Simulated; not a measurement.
Band-structure calculation of CsH

System: CsH (Fm-3m, 2 atoms in the cell).
Method: DFT, PBE, all-electron LAPW, non-relativistic, no spin polarisation.

It belongs to a series of runs on one base structure; here: no relativity. Figures and captions count atoms from 1; the log counts them from 0 in places.

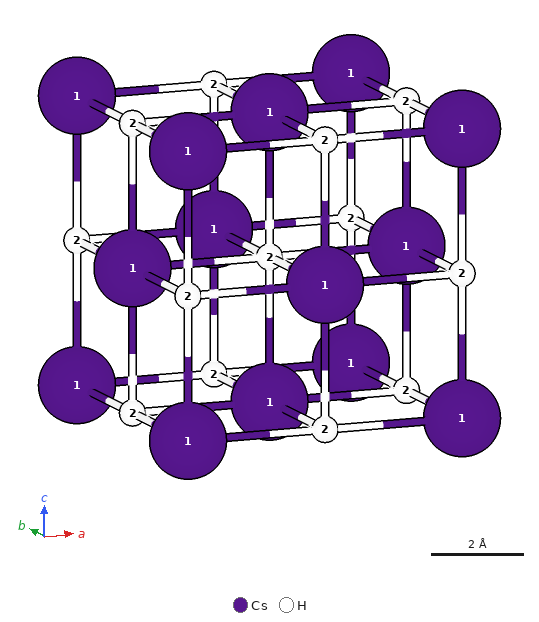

Figure 1. The structure (ball-and-stick view of the cell 4 times as large as that of the calculation, set on its symmetry axes, seen slightly off an axis; atoms are numbered from 1 in the order of the input). Near neighbours in the crystal (not all of them lie inside the picture): Cs has 6 H at 3.22 Å; H has 6 Cs at 3.22 Å.

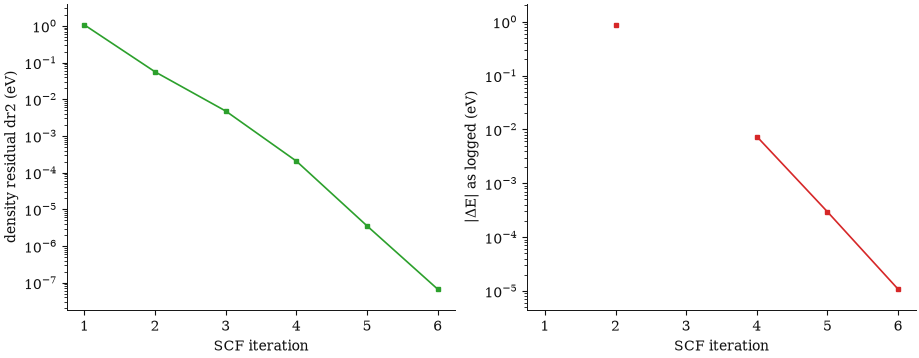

Figure 2. Convergence of the self-consistent field: density residual dr2 and size of the energy change against the SCF iteration. The residual falls at every step.

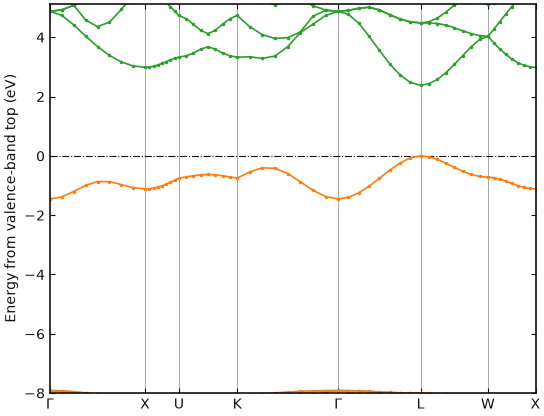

Figure 3. Band structure along Γ–X–U–K–Γ–L–W–X, with energies from the valence-band top. There is a gap of 2.38 eV on this path, direct, at L.

The input that produced these results follows, with the program's output.

## Input
```yaml
crystal:
  lattice:
    - [0.0, 3.2165047146, 3.2165047146]
    - [3.2165047146, 0.0, 3.2165047146]
    - [3.2165047146, 3.2165047146, 0.0]
  atoms:
    - { symbol: Cs, position: [0.0, 0.0, 0.0] }
    - { symbol: H, position: [0.5, 0.5, 0.5] }
kpoints:
  mp_grid: { grid: [8, 8, 8] }
  band_path:
    path:
      - [0.0, 0.0, 0.0]
      - [0.5, 0.0, 0.5]
      - [0.625, 0.25, 0.625]
      - [0.375, 0.375, 0.75]
      - [0.0, 0.0, 0.0]
      - [0.5, 0.5, 0.5]
      - [0.5, 0.25, 0.75]
      - [0.5, 0.0, 0.5]
    npoints: 8
scf:
  occupations: { method: fermi_dirac, width: 0.02 }
hamiltonian:
  xc: pbe
  pseudopotentials:
    kind: all_electron
    lapw: { basis_error: 0.0005 }
    relativity: none
output:
  forces: true
  stress: true
  eigenvalues: true
  populations: true
```

Launch command:
```bash
dft run input.yaml --threads 1 --pin off --max-ram 2048MiB --backend cpu --events-out ev --progress --plain --runs-dir out
```

## Log
```
Cs: projections on atomic orbitals take those of the free atom 1s2 2s2 2p6 3s2 3p6 3d10 4s2 4p6 4d10 5s2 5p6 6s1, of charge +0.00 (hamiltonian.pseudopotentials.projection_atoms)
H: projections on atomic orbitals take those of the free atom 1s1, of charge +0.00 (hamiltonian.pseudopotentials.projection_atoms)
LAPW: plane waves up to 5.312 Å⁻¹, error target 5.0e-4 eV per atom; H in spheres of 1.308 Å, 1 of its electrons in bands, Dirac shells []; Cs in spheres of 1.908 Å, 27 of its electrons in bands, Dirac shells [] (how accurate: hamiltonian.pseudopotentials.lapw.basis_error, Limitations)
Engine: dft, aarch64-unknown-linux-gnu
Pseudopotentials: kind: all_electron
Pseudopotential: Cs, LAPW, valence charge 27, lapw/all_electron/none/Cs, Schrödinger's equation, point nucleus
Pseudopotential: H, LAPW, valence charge 1, lapw/all_electron/none/H, Schrödinger's equation, point nucleus
Functional definition: PBE
  parameter kappa = 0.804
  parameter beta = 0.06672455060314922
  exchange = pbe_x(kappa = kappa, mu = beta*pi^2/3)
  correlation = pbe_c(beta = beta)
Crystal: 2 atoms, lattice volume = 66.555 Å³
Basis set: ecut = 107.51314057182785 eV, 169 PW (Γ), exchange–correlation at level 2
Bands: 18, of which v1, the nominal top of the filled ones, is band 14 counted from 1 (13 counted from 0)
Symmetry: 48 space group operations
Space group: Fm-3m (ITA 225), of the structure as read, at distance tolerance 4.1e-5 Å
k-points: 29 of 512
Non-local potential: Cs, projectors of the file, none
Non-local potential: H, projectors of the file, none
Initial density: superposition of atomic densities (chi_scale 0.1, normalization cell, long waves kept (reshape's long-wave potential 0.00 eV rms))
Initial wavefunctions: plane waves of lowest kinetic energy (no species holds an atomic orbital)
Functional: x = pbe(κ = 0.804, μ = 0.2195149727645171), c = pbe(β = 0.06672455060314922)
iter 1 solved again at ethr=3.80e-3 eV; its pass at ethr=1.00e-1 eV (dr2=1.06e0 eV) is discarded
SCF iter   1: F=—  HF=-205628.777559 eV  |F-HF|=—  |Δ(HF+E_count)|=         —  Δρ=2.55e-2  dr2=1.06e0  ethr=3.80e-3  ⟨swp⟩=2.2  Hψ=3389  notcnv=0
preconditioner: auto → none  [insulator: Δε(μ)=4.156 eV  Ē_g=11.134 eV  σ=0.020 eV  W_gap=1.00  n_scr=14 (ndim 8)  ℏωp=12.9 eV  f_vac=0.006  D(μ)=0.00/eV (n_scr^D=0)  ε∞_Penn≈2.3]
iter 2 solved again at ethr=2.00e-4 eV; its pass at ethr=3.80e-3 eV (dr2=5.59e-2 eV) is discarded
SCF iter   2: F=—  HF=-205627.906515 eV  |F-HF|=—  |Δ(HF+E_count)|=   8.71e-1  Δρ=5.73e-3  dr2=5.58e-2  ethr=2.00e-4  ⟨swp⟩=2.2  Hψ=2847  notcnv=0  defer=1
SCF iter   3: F=—  HF=-205627.916391 eV  |F-HF|=—  |Δ(HF+E_count)|=         —  Δρ=1.74e-3  dr2=4.77e-3  ethr=1.99e-4  ⟨swp⟩=3.1  Hψ=1903  notcnv=0
the basis was enlarged: its passes take 165.2 KiB over the memory plan, 1 of 1 planned eigensolver slots
SCF iter   4: F=—  HF=-205627.923769 eV  |F-HF|=—  |Δ(HF+E_count)|=   7.38e-3  Δρ=3.65e-4  dr2=2.06e-4  ethr=1.70e-5  ⟨swp⟩=3.0  Hψ=1940  notcnv=0
SCF iter   5: F=—  HF=-205627.924064 eV  |F-HF|=—  |Δ(HF+E_count)|=   2.95e-4  Δρ=5.01e-5  dr2=3.54e-6  ethr=7.34e-7  ⟨swp⟩=3.0  Hψ=1868  notcnv=0
SCF iter   6: F=-205627.924075 eV  HF=-205627.924075 eV  |F-HF|=3.03e-7  |Δ(HF+E_count)|=   1.08e-5  Δρ=7.48e-6  dr2=6.68e-8  ethr=1.27e-8  ⟨swp⟩=3.0  Hψ=1771  notcnv=0
SCF 1 converged in 6 iterations: F = -205627.924075 eV  dr2 = 6.68e-8
the search or the solves at the SCF's close seem to have found levels that the self-consistency loop had missed (the run counts 2). By its estimate they hold under 1e-12 electrons; where the run keeps them, the occupations were computed again with them
NSCF: frozen V_eff on 57 k-points
SCF converged after 6 iterations
Free energy (F): -205627.924075 eV
Harris-Foulkes:  -205627.924075 eV  (|F-HF|=3.03e-7)
Internal energy: -205627.924075 eV  (E = F + TS)
E sigma→0 (E₀):  -205627.924075 eV
Fermi energy:    6.344621 eV
--- Per-component energies (eV) ---
  E_band       = -1970.685736
  E_kinetic    = 205555.266728
  E_xc         = -5078.604831
  E_electrostatic = -406104.585972  (all electrons and nuclei)
  E_smearing   = -0.000000  (= −TS)
  E_closure    = 0.000000  (closes the sum)
  E_atoms      = -205623.278748  (free atoms, spherical and without spin; not in F)
  Σ components = -205627.924075   (vs F -205627.924075, Δ=0.00e0)
  Basis errors (estimates in eV, not in F): energy 1.6e-4 per atom: plane waves 1.5e-4 (7.5e-5 summed), levels above the bands 2.2e-109, relativity 0.0e0, radial functions 1.5e-5, core shells 3.2e-12; eigenvalues (radial functions only) 9.0e-5; not estimated: angular momenta, meshes, grids; target (lapw.basis_error) 5.0e-4; muffin-tin radii H 1.308 Å, Cs 1.908 Å
--- Forces (eV/Å), atoms counted from 1 ---
  atom   1  Cs    -0.00000000     0.00000000    -0.00000000
  atom   2  H      0.00000000    -0.00000000    -0.00000000
  max |Σ_I F_I| component: 1.23e-31 eV/Å
--- Stress (GPa, compression-positive) ---
        0.138912      -0.000000       0.000000
       -0.000000       0.138912      -0.000000
        0.000000      -0.000000       0.138912
  P = ⅓ Tr σ = 0.1389 GPa (1.389 kbar)
--- Band table (eV; the first three rows and the last of 29) ---
  k-point 0: bands = ["-192.7963", "-146.6052", "-146.6052", "-146.6052", "-66.7788", "-66.7788", "-66.7788", "-66.7746", "-66.7746", "-14.2432", "-2.7623", "-2.7623", "-2.7623", "3.7021", "10.0272", "10.0272", "10.0272", "11.1748"]
  k-point 1: bands = ["-192.7963", "-146.6052", "-146.6052", "-146.6052", "-66.7788", "-66.7788", "-66.7788", "-66.7746", "-66.7746", "-14.2284", "-2.8922", "-2.7756", "-2.7756", "3.9067", "9.6272", "10.1337", "10.1337", "10.9257"]
  k-point 2: bands = ["-192.7963", "-146.6052", "-146.6052", "-146.6052", "-66.7788", "-66.7788", "-66.7788", "-66.7746", "-66.7746", "-14.1922", "-3.1835", "-2.8074", "-2.8074", "4.3958", "8.7095", "10.0751", "10.0751", "11.0164"]
  k-point 28: bands = ["-192.7963", "-146.6052", "-146.6052", "-146.6052", "-66.7788", "-66.7788", "-66.7788", "-66.7746", "-66.7746", "-14.1066", "-3.2383", "-3.2383", "-3.0610", "4.4349", "9.1872", "9.1872", "10.2613", "12.9768"]
--- Löwdin populations: 2 sites ---
  site symbol       q [e]
     0     Cs     54.2745
     1      H      1.6448
  spilling = 0.001440 (of n_electrons = 56.000000)
```

## File populations.tsv
```
# site	symbol	l	j	q
# orbitals = lowdin
# n_electrons = 56.000000
# spilling = 0.001440
# projection_atom_Cs: 1s2 2s2 2p6 3s2 3p6 3d10 4s2 4p6 4d10 5s2 5p6 6s1
# projection_atom_H: 1s1
0	Cs	0_1S	-	2.000000
0	Cs	0_2S	-	1.999982
0	Cs	0_3S	-	1.999753
0	Cs	0_4S	-	1.997198
0	Cs	0_5S	-	1.953481
0	Cs	0_6S	-	0.348545
0	Cs	1_2P	-	6.000000
0	Cs	1_3P	-	5.999998
0	Cs	1_4P	-	5.999838
0	Cs	1_5P	-	5.975730
0	Cs	2_3D	-	10.000000
0	Cs	2_4D	-	9.999975
1	H	0_1S	-	1.644840
```

## Results in brief

| quantity | value |
| --- | --- |
| outcome | converged |
| space group (tolerance 0.01 Å) | Fm-3m (225) |
| electrons in bands (core shells apart) | 28 |
| free energy | −205627.9241 eV |
| Fermi energy | 6.345 eV |
| gap on the k-point mesh | 2.38 eV |
| pressure | 0.14 GPa |
| largest force (length of the vector) | under 0.001 eV/Å |
| hardware | 1 thread of Arm Neoverse V2, 24 GiB of memory available, shared host |
| wall time | 4.5 s |
| peak memory | 0.23 GiB |
